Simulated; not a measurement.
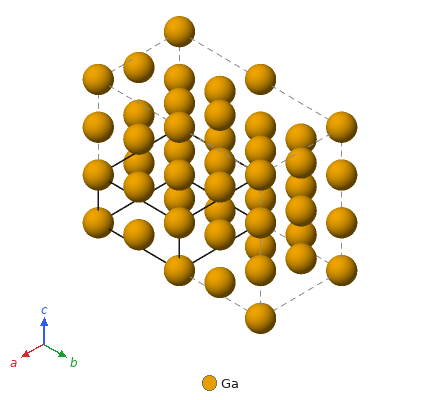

Ga (I4_1/amd, No. 141): coordinates from a relaxation with DFT r2SCAN, scalar-relativistic, plane waves, PAW; the starting structure was generated, so it need not be a known form of this composition.

```
Ga
1.0
     5.25375    0.00000    0.00000
     0.00000    5.25375    0.00000
     0.00000    0.00000    2.70789
Ga
4
Cartesian
  0.0000 0.0000 0.0000
  0.0000 2.6269 0.6770
  2.6269 2.6269 1.3539
  2.6269 0.0000 2.0309
```

Q: What will a dark-field STEM-like image along [112] show? Simulation: incoherent imaging, intensity Z^1.6 per atom, probe width 0.55 Å, thin sample. The probe carries 25 % of its weight in a tail 2.5 times as wide. Shot noise was added.

A: The columns repeat on a centred rectangular net of 1.09 × 3.71 Å (plane group c2mm). All columns are alike (Ga). The shortest distance between visible columns is 1.09 Å in projection. Along the beam the structure repeats every 9.19 Å (by the cell; the image doesn't show it).

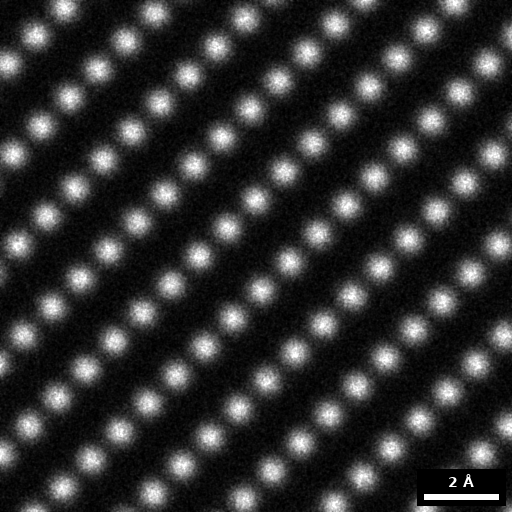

The simulated image.

Run time: the r2SCAN cell relaxation behind this (2 atoms in its input) took 7 min (wall time) on one thread (processor not recorded). The program was a development build.
